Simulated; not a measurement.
# LuP: what the fields show

The calculation's input:

```
crystal:
  lattice:
    - [3.8324067234, 0.0, 0.0]
    - [-1.9162033617, 3.3189615801, 0.0]
    - [0.0, 0.0, 3.4600375795]
  atoms:
    - { symbol: Lu, position: [0.0, 0.0, 0.5] }
    - { symbol: P, position: [0.6666666667, 0.3333333333, 0.0] }
basis:
  ecutwfc: 420
kpoints:
  mp_grid: { grid: [18, 18, 16] }
hamiltonian:
  xc: pbe
scf:
  occupations: { method: gaussian, width: 0.1 }
output:
  forces: true
  stress: true
  eigenvalues: true
  write_density: true
  write_potential: true
  elf: true
  volumetric_format: npy
relax:
  adjacent_minimum: "off"
  f_tol: 0.01
  max_steps: 80
  cell: { stress_tol: 0.05 }
```

Run with:

```sh
dft run input.yaml --threads 1 --pin off --max-ram 2560MiB --backend cpu --events-out ev --progress --plain --runs-dir out
```

Below, planes, directions and counts refer to the conventional cell (a = 3.82 Å, b = 3.82 Å, c = 3.48 Å, α = 90.00°, β = 90.00°, γ = 120.00°).

The fields are those of the run's last geometry, not of the input's.

Space group P-6m2; a structure generated by program, which may or may not match a known phase.

All numbers below come from an electronic-structure code, DFT PBE, scalar-relativistic, plane waves, PAW.

In a PAW calculation such maps are meaningful between the atoms, not at the nuclei.

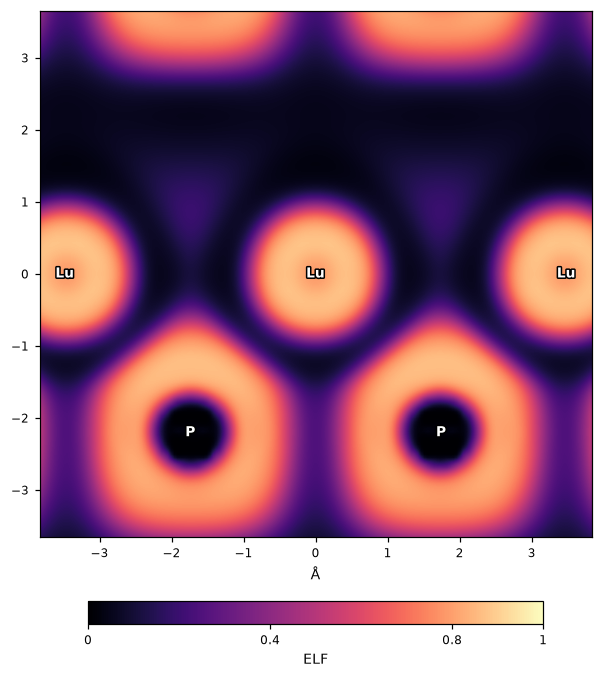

Figure 1. Electron localisation function on the (110) plane of the conventional cell.

> Describe what can be read from this map.

The plane passes through Lu and P nuclei.
Lu–P (2.81 Å): the ELF peaks at about 0.85 in the valence shell of P, 0.9 Å from its nucleus, and is about 0.35 at the midpoint.
The features right at Lu lie inside the PAW spheres, where the map follows smoothed inner orbitals and isn't to be read closely.

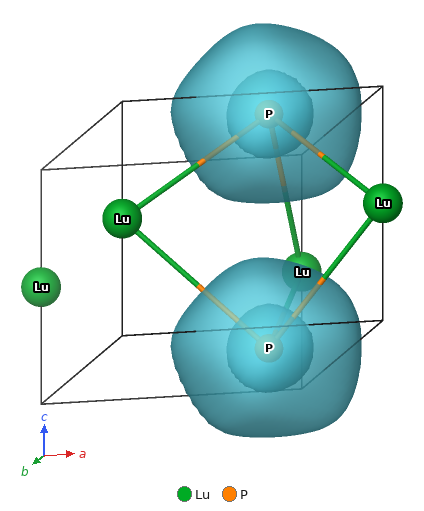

Figure 2. Isosurface of the electron localisation function at 0.65 (cyan), seen at an oblique angle. Only the valence region is drawn (cores and ρ < 0.01 e/Å³ removed). Sticks mark near contacts.

> Describe the localisation domains.

The surface consists of one region wrapped around P (its valence shell), counted in one cell of 2 atoms. Regions shared between cells count once.

> Does the calculation make it a metal, or give it a gap?

It has no gap at the Fermi level at this level of theory.

Timing: the PBE cell relaxation behind this (2 atoms in its input) took 6.2 min on one thread of Intel Xeon at 2.5 GHz (Skylake/Cascade Lake), with a peak memory of 0.62 GiB. The host was shared, so the time is rough. The program was a development build.
